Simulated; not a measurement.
System: Au₂S.

```yaml
crystal:
  lattice:
    - [4.61104, 0.00000, 0.00000]
    - [-2.30552, 3.99328, 0.00000]
    - [0.00000, 0.00000, 4.26013]
  atoms:
    - { symbol: S, position: [0.00000, 0.00000, 0.50000] }
    - { symbol: Au, position: [0.33333, 0.66667, 0.50000] }
    - { symbol: Au, position: [0.66667, 0.33333, 0.50000] }
```

Space group P6/mmm; a structure generated by program, which may or may not match a known phase.

These are results of DFT PBE, scalar-relativistic, plane waves, PAW, not measurements.

> What will maps of the valence pseudo-density and electron localisation function show?

Au–S (2.66 Å): the density is about 0.36 e/Å³ at the midpoint; the ELF peaks at about 0.75 in the valence shell of S, 0.8 Å from its nucleus, and drops to about 0.20 between the two atoms.

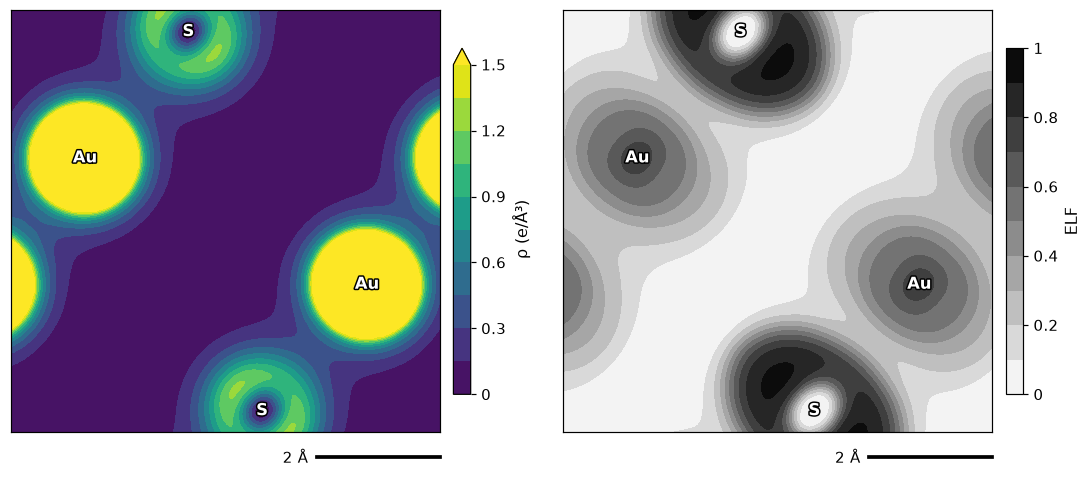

Computed valence pseudo-density and electron localisation function on the (111) plane of the conventional cell, in this order. 

The density is the valence pseudo-density of a PAW calculation; it isn't the true density close to the nuclei.

The PBE cell relaxation behind this (3 atoms in its input) needed 89 s of wall time on one thread of Arm Neoverse V2, with a peak memory of 0.49 GiB. The command was `dft run input.yaml --threads 1 --pin off --max-ram 2048MiB --backend cpu --events-out ev --progress --plain --runs-dir out`. The host was shared, so the time is rough. The program was a development build.
